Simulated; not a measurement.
## Ge: geometry relaxation

- system: Ge (P6/mmm, 3 atoms in the cell)
- method: DFT PBE, scalar-relativistic, plane waves, PAW, no spin polarisation

The structure was made by a generator, so it may or may not be a known phase. Figures and captions count atoms from 1; the log counts them from 0 in places.

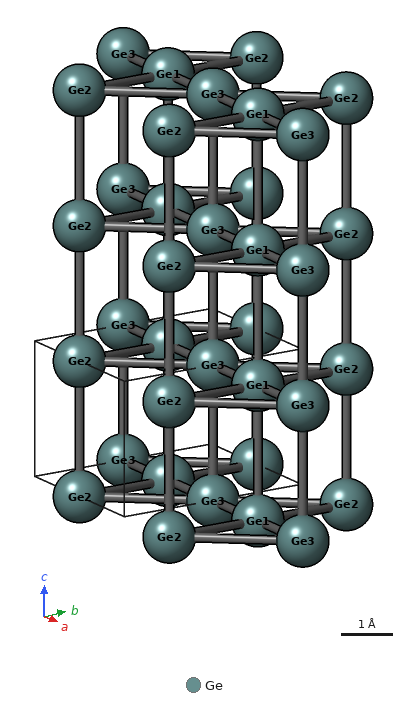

*The structure as given in the input (ball-and-stick view of the cell of the calculation, repeated 2 × 1 × 3, seen slightly off an axis; atoms are numbered from 1 in the order of the input).*

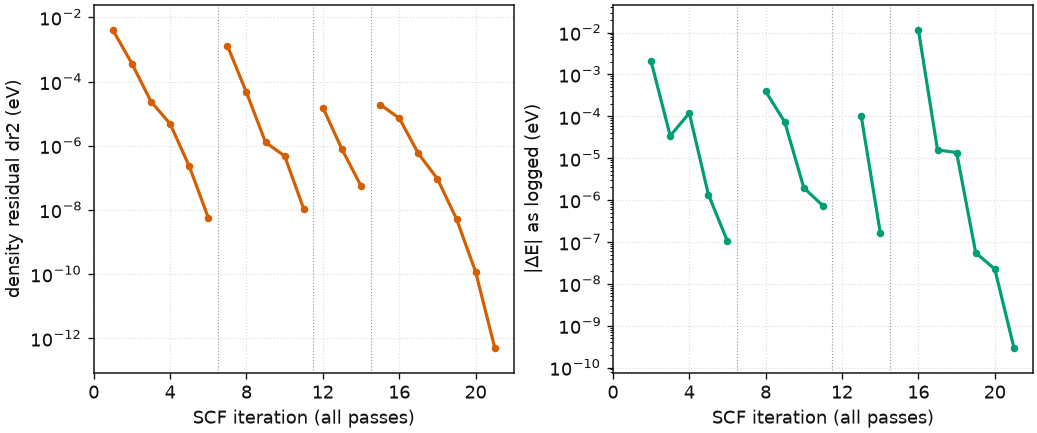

*Convergence of the self-consistent field: density residual dr2 and size of the energy change against the SCF iteration. The dotted lines part the SCF passes of the relaxation: geometry steps, rejected trials and re-solves on a re-selected basis.*

The passes take 6, 5, 3 and 7 iterations.

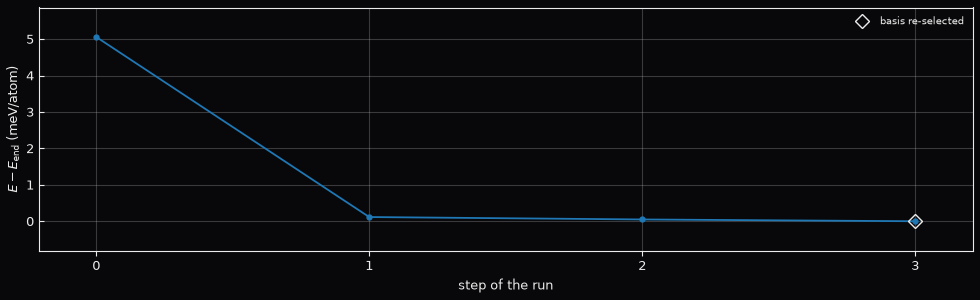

*Progress of the relaxation, step by step (the first geometry is step 0 here and step 1 in the log).*

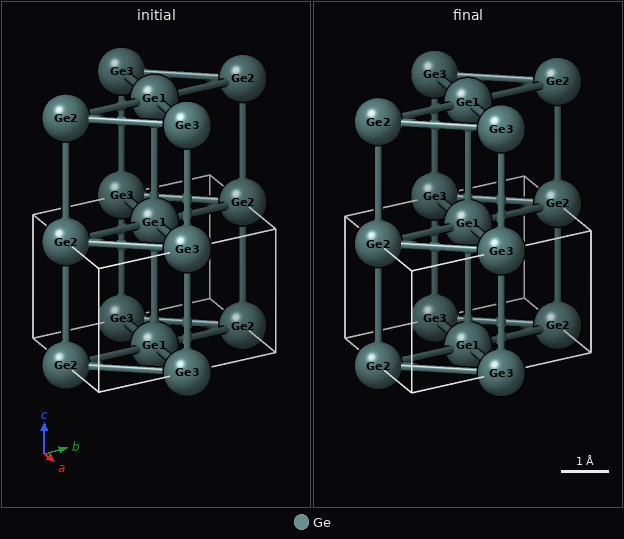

*Before (left) and after (right) the relaxation, at one scale (ball-and-stick view of the cell of the calculation, repeated 1 × 1 × 2, seen slightly off an axis).*

The energy falls by 5.0 meV per atom in 2 geometry steps. All forces vanish by symmetry, so only the cell relaxes. The pressure goes from 0.64 to 0.00 GPa. No atom moves by more than 0.005 Å relative to the cell. The volume changes by +1.4 %, with a = b 5.360 → 5.432 Å (+1.3 %), c 2.707 → 2.672 Å (−1.3 %). Among the contacts that change: Ge1–Ge2 2.680 → 2.716 Å, Ge1–Ge1 2.707 → 2.672 Å. The space group stays P6/mmm (No. 191). A last SCF at the same geometry on a re-selected plane-wave basis shifts the energy by next to nothing (0.0 meV per atom). (Atoms are counted from 1 in the order of the input.)

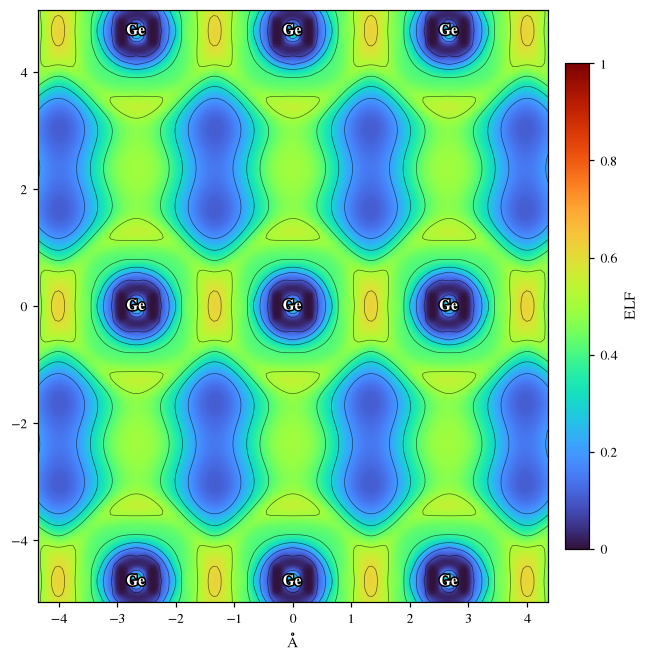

*ELF on the (110) plane of the conventional cell.*

Atoms in the plane: Ge. Ge–Ge (2.67 Å): the ELF peaks at about 0.60 between the atoms. The fields are those of the smooth PAW valence density.

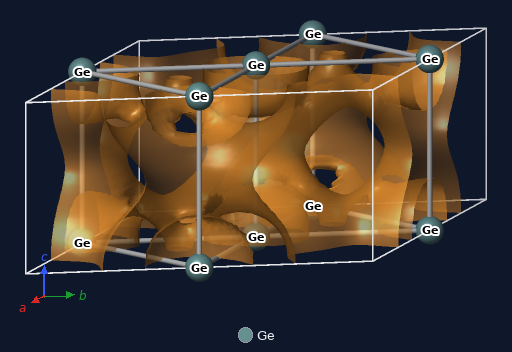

*Isosurface of the ELF at 0.4 (orange), seen slightly off an axis. Core shells and regions of very low density are left out. Sticks mark near contacts. The outline is the cell set on symmetry axes.*

Profiles from the grid: Ge–Ge (2.67 Å): the ELF peaks at about 0.60 between the atoms. Ge–Ge (2.72 Å): the ELF is about 0.55 at the midpoint, which marks metallic bonding.

These pictures come from the run below.

## Input file
```yaml
crystal:
  lattice:
    - [5.3603949179, 0.0, 0.0]
    - [-2.6801974589, 4.6422381732, 0.0]
    - [0.0, 0.0, 2.7068029884]
  atoms:
    - { symbol: Ge, position: [0.5, 0.5, 0.0] }
    - { symbol: Ge, position: [0.5, 0.0, 0.0] }
    - { symbol: Ge, position: [0.0, 0.5, 0.0] }
basis:
  ecutwfc: 420
kpoints:
  mp_grid: { grid: [12, 12, 18] }
hamiltonian:
  xc: pbe
scf:
  occupations: { method: gaussian, width: 0.1 }
output:
  forces: true
  stress: true
  eigenvalues: true
  write_density: true
  write_potential: true
  elf: true
  volumetric_format: npy
relax:
  adjacent_minimum: "off"
  f_tol: 0.01
  max_steps: 80
  cell: { stress_tol: 0.05 }
```

Launched with:
```bash
dft run input.yaml --threads 1 --pin off --max-ram 2560MiB --backend cpu --events-out ev --progress --plain --runs-dir out
```

## What the program printed
```
Engine: dft, aarch64-unknown-linux-gnu
Pseudopotentials: kind: paw
Pseudopotential: Ge, paw, valence charge 14, recommended cutoff 420 eV (normal), Ge.paw
Functional definition: PBE
  parameter kappa = 0.804
  parameter beta = 0.06672455060314922
  exchange = pbe_x(kappa = kappa, mu = beta*pi^2/3)
  correlation = pbe_c(beta = beta)
Crystal: 3 atoms, lattice volume = 67.357 Å³
Basis set: ecut = 420 eV, 1323 PW (Γ), exchange–correlation on 72×72×40 points (8 copies of the dense FFT grid, shifted against one another)
Bands: 26, of which v1, the nominal top of the filled ones, is band 21 counted from 1 (20 counted from 0)
Symmetry: 24 space group operations
Space group: P6/mmm (ITA 191), of the structure as read, at distance tolerance 4.1e-5 Å
k-points: 190 of 2592
Non-local potential: Ge, projectors of the file, l = 0: 2, l = 1: 2, l = 2: 3, l = 3: 1
PAW form: soft (Blöchl's): semilocal exchange-correlation on the pseudo side does not see the compensation charge
PAW one-centre angular grid: Ge, 590 points (default); XC on 64 Gauss nodes
Initial density: superposition of atomic densities (neutral atoms: chi_scale 0, normalization atom), corrected by the library's trained network
Initial wavefunctions: pseudopotential atomic-orbital guess
Functional: x = pbe(κ = 0.804, μ = 0.2195149727645171), c = pbe(β = 0.06672455060314922)
SCF iter   1: F=—  HF=-12883.852458 eV  |F-HF|=—  |Δ(HF+E_count)|=         —  Δρ=1.71e-3  dr2=4.02e-3  ethr=1.77e-3  ⟨swp⟩=5.5  Hψ=19900  notcnv=0
preconditioner: auto → LDOS  [metal: Δε(μ)=0.015 eV  Ē_g=22.689 eV  σ=0.100 eV  W_gap=0.08  n_scr=14 (ndim 8)  ℏωp=29.3 eV  f_vac=0.099  D(μ)=1.31/eV (n_scr^D=6)  β→1.0]
SCF iter   2: F=—  HF=-12883.850397 eV  |F-HF|=—  |Δ(HF+E_count)|=   2.06e-3  Δρ=8.44e-4  dr2=3.63e-4  ethr=9.58e-6  ⟨swp⟩=3.0  Hψ=10581  notcnv=0  defer=5
SCF iter   3: F=—  HF=-12883.850363 eV  |F-HF|=—  |Δ(HF+E_count)|=   3.42e-5  Δρ=2.42e-4  dr2=2.37e-5  ethr=8.64e-7  ⟨swp⟩=2.0  Hψ=8817  notcnv=0  defer=5
SCF iter   4: F=—  HF=-12883.850243 eV  |F-HF|=—  |Δ(HF+E_count)|=   1.19e-4  Δρ=7.43e-5  dr2=4.84e-6  ethr=5.64e-8  ⟨swp⟩=2.0  Hψ=8816  notcnv=0  defer=5
SCF iter   5: F=—  HF=-12883.850245 eV  |F-HF|=—  |Δ(HF+E_count)|=   1.35e-6  Δρ=1.38e-5  dr2=2.31e-7  ethr=1.15e-8  ⟨swp⟩=2.0  Hψ=8638  notcnv=0  defer=5
SCF iter   6: F=-12883.850245 eV  HF=-12883.850245 eV  |F-HF|=1.22e-9  |Δ(HF+E_count)|=   1.03e-7  Δρ=2.06e-6  dr2=5.73e-9  ethr=2.38e-10  ⟨swp⟩=10.6  Hψ=31227  notcnv=0
SCF 1 converged in 6 iterations: F = -12883.850245 eV  dr2 = 5.73e-9
  greatest PAW one-centre occupation: 0.998 electrons in one spin orbital (limit 2), on the Ge atom at site 2 (counted from 0), in its partial waves of l = 2
relax step   1: F+E_penalty+E_count = -12883.85024495 eV  Δ(F+E_penalty+E_count) = +0.000e0 eV  max|allowed force component| = 2.524e-29 eV/Å  Δτ_max = 0.0000 Å  P = +0.639 GPa  Ω = 67.357 Å³  (6 SCF iters, dr2 threshold 1.00e-7 eV, accepted)
Crystal: 3 atoms, lattice volume = 68.062 Å³
Basis set: ecut = 420 eV, 1347 PW (Γ), exchange–correlation on 72×72×40 points (8 copies of the dense FFT grid, shifted against one another)
Initial density: handed on by an earlier stage of this run
Initial wavefunctions: those handed on with the density
iter 1 solved again at ethr=3.06e-6 eV; its pass at ethr=3.10e-3 eV (dr2=1.28e-3 eV) is discarded
SCF iter   1: F=—  HF=-12883.865537 eV  |F-HF|=—  |Δ(HF+E_count)|=         —  Δρ=1.24e-3  dr2=1.30e-3  ethr=3.06e-6  ⟨swp⟩=2.9  Hψ=29073  notcnv=0
preconditioner: auto → LDOS  [metal: Δε(μ)=0.011 eV  Ē_g=22.668 eV  σ=0.100 eV  W_gap=0.06  n_scr=14 (ndim 8)  ℏωp=29.2 eV  f_vac=0.099  D(μ)=1.26/eV (n_scr^D=6)  β→1.0]
SCF iter   2: F=—  HF=-12883.865144 eV  |F-HF|=—  |Δ(HF+E_count)|=   3.93e-4  Δρ=3.45e-4  dr2=4.55e-5  ethr=3.06e-6  ⟨swp⟩=2.0  Hψ=6097  notcnv=0
SCF iter   3: F=—  HF=-12883.865071 eV  |F-HF|=—  |Δ(HF+E_count)|=   7.28e-5  Δρ=5.36e-5  dr2=1.27e-6  ethr=1.08e-7  ⟨swp⟩=2.2  Hψ=6838  notcnv=0
SCF iter   4: F=—  HF=-12883.865073 eV  |F-HF|=—  |Δ(HF+E_count)|=   1.95e-6  Δρ=3.48e-5  dr2=4.77e-7  ethr=7.14e-10  ⟨swp⟩=10.5  Hψ=42298  notcnv=0
SCF iter   5: F=-12883.865072 eV  HF=-12883.865072 eV  |F-HF|=5.70e-9  |Δ(HF+E_count)|=   7.29e-7  Δρ=3.66e-6  dr2=1.07e-8  ethr=7.14e-10  ⟨swp⟩=9.2  Hψ=36319  notcnv=0
SCF 2 converged in 5 iterations: F = -12883.865072 eV  dr2 = 1.07e-8
  Residual-converged pass: ⟨swp⟩=1.0  Hψ=5702  notcnv=0  max |occ|·‖R‖ = 7.1e-9 eV (tolerance 1.0e-8 eV)  dr2=1.07e-8  dr2_onsite=1.39e-9  max |Δocc| = 1.8e-10
  greatest PAW one-centre occupation: 0.998 electrons in one spin orbital (limit 2), on the Ge atom at site 0 (counted from 0), in its partial waves of l = 2
relax step   2: F+E_penalty+E_count = -12883.86507248 eV  Δ(F+E_penalty+E_count) = -1.483e-2 eV  max|allowed force component| = 3.085e-29 eV/Å  Δτ_max = 0.0000 Å  P = +0.156 GPa  Ω = 68.062 Å³  energy of the carried Pulay correction = -1.075e-4 eV  (5 SCF iters, dr2 threshold 3.00e-7 eV, accepted)
Crystal: 3 atoms, lattice volume = 68.281 Å³
iter 1 solved again at ethr=2.87e-8 eV; its pass at ethr=3.10e-3 eV (dr2=1.20e-5 eV) is discarded
SCF iter   1: F=—  HF=-12883.865376 eV  |F-HF|=—  |Δ(HF+E_count)|=         —  Δρ=1.32e-4  dr2=1.55e-5  ethr=2.87e-8  ⟨swp⟩=3.2  Hψ=25884  notcnv=0
preconditioner: auto → LDOS  [metal: Δε(μ)=0.015 eV  Ē_g=22.655 eV  σ=0.100 eV  W_gap=0.09  n_scr=14 (ndim 8)  ℏωp=29.1 eV  f_vac=0.099  D(μ)=1.25/eV (n_scr^D=6)  β→1.0]
SCF iter   2: F=—  HF=-12883.865272 eV  |F-HF|=—  |Δ(HF+E_count)|=   1.04e-4  Δρ=3.71e-5  dr2=7.78e-7  ethr=2.87e-8  ⟨swp⟩=2.0  Hψ=6097  notcnv=0
SCF iter   3: F=-12883.865272 eV  HF=-12883.865272 eV  |F-HF|=5.66e-8  |Δ(HF+E_count)|=   1.67e-7  Δρ=8.46e-6  dr2=5.57e-8  ethr=4.28e-10  ⟨swp⟩=9.6  Hψ=35016  notcnv=0
SCF 3 converged in 3 iterations: F = -12883.865272 eV  dr2 = 5.57e-8
relax step   3: F+E_penalty+E_count = -12883.86527167 eV  Δ(F+E_penalty+E_count) = -1.992e-4 eV  max|allowed force component| = 2.384e-29 eV/Å  Δτ_max = 0.0000 Å  P = -0.002 GPa  Ω = 68.281 Å³  energy of the carried Pulay correction = -1.410e-4 eV  (3 SCF iters, dr2 threshold 1.80e-7 eV, accepted)
Basis set: ecut = 420 eV, 1347 PW (Γ), exchange–correlation on 80×80×36 points (8 copies of the dense FFT grid, shifted against one another)
Initial wavefunctions: pseudopotential atomic-orbital guess (no wavefunctions were taken with the density)
iter 1 solved again at ethr=9.97e-8 eV; its pass at ethr=3.10e-3 eV (dr2=4.19e-5 eV) is discarded
SCF iter   1: F=—  HF=-12883.853936 eV  |F-HF|=—  |Δ(HF+E_count)|=         —  Δρ=9.68e-4  dr2=1.92e-5  ethr=9.97e-8  ⟨swp⟩=2.8  Hψ=30528  notcnv=0
preconditioner: auto → LDOS  [metal: Δε(μ)=0.015 eV  Ē_g=22.656 eV  σ=0.100 eV  W_gap=0.08  n_scr=14 (ndim 8)  ℏωp=29.1 eV  f_vac=0.101  D(μ)=1.25/eV (n_scr^D=6)  β→1.0]
SCF iter   2: F=—  HF=-12883.865420 eV  |F-HF|=—  |Δ(HF+E_count)|=   1.15e-2  Δρ=5.36e-5  dr2=7.21e-6  ethr=4.58e-8  ⟨swp⟩=2.6  Hψ=6251  notcnv=0
SCF iter   3: F=—  HF=-12883.865404 eV  |F-HF|=—  |Δ(HF+E_count)|=   1.57e-5  Δρ=3.20e-5  dr2=5.76e-7  ethr=1.72e-8  ⟨swp⟩=2.0  Hψ=6026  notcnv=0
SCF iter   4: F=—  HF=-12883.865418 eV  |F-HF|=—  |Δ(HF+E_count)|=   1.36e-5  Δρ=1.26e-5  dr2=9.31e-8  ethr=1.37e-9  ⟨swp⟩=2.0  Hψ=8922  notcnv=0
SCF iter   5: F=—  HF=-12883.865418 eV  |F-HF|=—  |Δ(HF+E_count)|=   5.50e-8  Δρ=3.43e-6  dr2=5.23e-9  ethr=2.22e-10  ⟨swp⟩=2.0  Hψ=8948  notcnv=0
SCF iter   6: F=—  HF=-12883.865418 eV  |F-HF|=—  |Δ(HF+E_count)|=   2.24e-8  Δρ=4.36e-7  dr2=1.18e-10  ethr=1.24e-11  ⟨swp⟩=2.0  Hψ=8935  notcnv=0
SCF iter   7: F=-12883.865418 eV  HF=-12883.865418 eV  |F-HF|=1.82e-11  |Δ(HF+E_count)|=  3.00e-10  Δρ=3.47e-8  dr2=5.19e-13  ethr=1.00e-12  ⟨swp⟩=6.1  Hψ=22529  notcnv=0
SCF 4 converged in 7 iterations: F = -12883.865418 eV  dr2 = 5.19e-13
  greatest PAW one-centre occupation: 0.998 electrons in one spin orbital (limit 2), on the Ge atom at site 1 (counted from 0), in its partial waves of l = 2
relax step   4: F+E_penalty+E_count = -12883.86541781 eV  Δ(F+E_penalty+E_count) = -1.461e-4 eV  max|allowed force component| = 1.402e-29 eV/Å  Δτ_max = 0.0000 Å  P = -0.001 GPa  Ω = 68.281 Å³  stress off target by 3.20e-2 GPa  SCF on the basis re-selected at this cell (its energy is not comparable with the rows above)  (7 SCF iters)
basis re-selected at this cell: Δ(F+E_penalty+E_count) = -1.461e-4 eV, ΔP = +0.001 GPa vs the last step (what re-selecting the basis moved, of the pressure what is left beyond the Pulay correction that the steps carried, after the strain that the cell walked since its last selection, with what the two solves' SCF thresholds leave and, on support functions, any second-order correction that the steps lacked; it is no measure of the basis error at this ecutwfc). The dense FFT grid was sized anew with the basis: this SCF ran on 40×40×18 points, the steps before it on 36×36×20, so part of this shift can come from that change (see relax.cell in the input reference). This SCF's stress stands 3.20e-2 GPa from its target on what of the cell is left free (relax.cell.stress_tol is 5.00e-2 GPa) and its largest allowed force component is 1.40e-29 eV/Å (relax.f_tol is 1.00e-2 eV/Å): within both
SCF converged after 7 iterations
Free energy (F): -12883.865418 eV
Harris-Foulkes:  -12883.865418 eV  (|F-HF|=1.82e-11)
Internal energy: -12883.859191 eV  (E = F + TS)
E sigma→0 (E₀):  -12883.862304 eV
Entropy (-TS):   -0.006227 eV (-2.076 meV/atom)
Fermi energy:    8.126478 eV
--- Per-component energies (eV) ---
  E_band       = -453.724816
  E_kinetic    = 330.898955
  E_local      = -7502.066177  (includes V_loc(G=0)·N_el)
  E_nonlocal   = 1249.129261
  E_hartree    = 3293.690336
  E_xc         = -225.842855
  E_vxc        = -192.456365  (∫ρ·V_xc dr)
  E_paw        = -6053.015598  (= ΣΔE_a)
  E_vpaw       = -926.612063  (= ΣTr[D̂ρ^β])
  E_aug_tail   = 0.000917  (compensation charges beyond the density's cutoff)
  E_ewald      = -3976.654030
  E_smearing   = -0.006227  (= −TS)
  E_closure    = 0.000000  (closes the sum)
  Σ components = -12883.865418   (vs F -12883.865418, Δ=0.00e0)
--- Forces (eV/Å), atoms counted from 1 ---
  atom   1  Ge     0.00000000    -0.00000000     0.00000000
  atom   2  Ge     0.00000000     0.00000000     0.00000000
  atom   3  Ge     0.00000000     0.00000000     0.00000000
  max |Σ_I F_I| component: 1.89e-29 eV/Å
--- Stress (GPa, compression-positive) ---
        0.013808       0.000000      -0.000000
        0.000000       0.013808      -0.000000
       -0.000000      -0.000000      -0.031964
  P = ⅓ Tr σ = -0.0014 GPa (-0.014 kbar)
--- Band table (eV; the first three rows and the last of 190) ---
  k-point 0: bands = ["-16.5333", "-16.4798", "-16.4798", "-16.4181", "-16.3805", "-16.3805", "-16.3293", "-16.2961", "-16.2961", "-16.2811", "-16.2811", "-16.2562", "-16.2474", "-16.2474", "-16.2122", "-4.3707", "0.7294", "0.7294", "2.3170", "5.0535", "5.0535", "10.9036", "14.4704", "15.4319", "15.9018", "15.9018"]
  k-point 1: bands = ["-16.5286", "-16.4764", "-16.4764", "-16.4158", "-16.3766", "-16.3766", "-16.3326", "-16.2989", "-16.2989", "-16.2805", "-16.2805", "-16.2584", "-16.2495", "-16.2495", "-16.2121", "-4.3084", "0.7908", "0.7908", "2.3772", "5.1150", "5.1150", "10.9656", "14.4333", "14.5315", "15.9623", "15.9623"]
  k-point 2: bands = ["-16.5158", "-16.4679", "-16.4679", "-16.4084", "-16.3644", "-16.3644", "-16.3423", "-16.3072", "-16.3072", "-16.2787", "-16.2787", "-16.2649", "-16.2557", "-16.2557", "-16.2117", "-4.1215", "0.9750", "0.9750", "2.5561", "5.2982", "5.2982", "11.1512", "12.6453", "14.7126", "16.1415", "16.1415"]
  k-point 189: bands = ["-16.4062", "-16.3918", "-16.3918", "-16.3755", "-16.3695", "-16.3695", "-16.3476", "-16.3476", "-16.3331", "-16.3124", "-16.3124", "-16.2873", "-16.2233", "-16.2233", "-16.1872", "1.0628", "1.0628", "4.0007", "4.2770", "4.2770", "6.4606", "9.3955", "9.3955", "10.7805", "13.8748", "14.7884"]
--- Relaxed structure (3 steps of the walk, 3 accepted, 1 SCFs on fresh bases) ---
  F+E_penalty+E_count = -12883.86541781 eV   max|allowed force component| = 1.402e-29 eV/Å   (the final SCF, on the basis selected at the relaxed cell)
  cell:  # Å, volume = 68.2807 Å³
    - [5.432098811978007, -2.9253718419422424e-11, 8.457767326337716e-34]
    - [-2.7160494059636693, 4.70433556705485, 1.6590115522866009e-35]
    - [5.125035052427287e-34, 2.5625175262136436e-34, 2.6719738730802542]
  atoms:
    - { symbol: Ge, position: [0.5, 0.5000000000000001, 1.2525510273522386e-34] }
    - { symbol: Ge, position: [0.5, 4.0389678347315804e-28, -2.0891088028264874e-34] }
    - { symbol: Ge, position: [2.7755575615628914e-17, 0.5, 8.365577754742491e-35] }
```

## Trajectory as extended XYZ (Å, eV, eV/Å), 4 frames, from step=1 to step=4
```
3
Lattice="5.3604 0.0000 0.0000 -2.6802 4.6422 0.0000 0.0000 0.0000 2.7068" Properties=species:S:1:pos:R:3:forces:R:3 step=1 energy=-12883.85024 pressure_GPa=0.64
Ge    1.3401    2.3211    0.0000    0.0000   0.0000   0.0000
Ge    2.6802    0.0000    0.0000    0.0000   0.0000   0.0000
Ge   -1.3401    2.3211    0.0000    0.0000   0.0000   0.0000
3
Lattice="5.4220 0.0000 0.0000 -2.7110 4.6956 0.0000 0.0000 0.0000 2.6734" Properties=species:S:1:pos:R:3:forces:R:3 step=2 energy=-12883.86507 pressure_GPa=0.16
Ge    1.3555    2.3478    0.0000    0.0000   0.0000   0.0000
Ge    2.7110    0.0000    0.0000    0.0000   0.0000   0.0000
Ge   -1.3555    2.3478    0.0000    0.0000   0.0000   0.0000
3
Lattice="5.4321 0.0000 0.0000 -2.7160 4.7043 0.0000 0.0000 0.0000 2.6720" Properties=species:S:1:pos:R:3:forces:R:3 step=3 energy=-12883.86527 pressure_GPa=-0.00
Ge    1.3580    2.3522    0.0000    0.0000   0.0000   0.0000
Ge    2.7160    0.0000    0.0000    0.0000   0.0000   0.0000
Ge   -1.3580    2.3522    0.0000    0.0000   0.0000   0.0000
3
Lattice="5.4321 0.0000 0.0000 -2.7160 4.7043 0.0000 0.0000 0.0000 2.6720" Properties=species:S:1:pos:R:3:forces:R:3 step=4 energy=-12883.86542 pressure_GPa=-0.00
Ge    1.3580    2.3522    0.0000    0.0000   0.0000   0.0000
Ge    2.7160    0.0000    0.0000    0.0000   0.0000   0.0000
Ge   -1.3580    2.3522    0.0000    0.0000   0.0000   0.0000
```

## Key numbers

- outcome: converged
- space group (tolerance 0.01 Å): P6/mmm (191)
- electrons treated: 42
- free energy: −12883.8654 eV
- Fermi energy: 8.126 eV
- gap on the k-point mesh: none (metallic)
- pressure: 0.00 GPa
- final volume: 68.28 Å³
- largest force (length of the vector) at the end: under 0.001 eV/Å
- final cell: a = 5.432 Å, b = 5.432 Å, c = 2.672 Å, α = 90.00°, β = 90.00°, γ = 120.00°
- hardware: 1 thread of Arm Neoverse N1, 98 GiB of memory available, shared host
- wall time: 2.5 min
- peak memory: 0.55 GiB
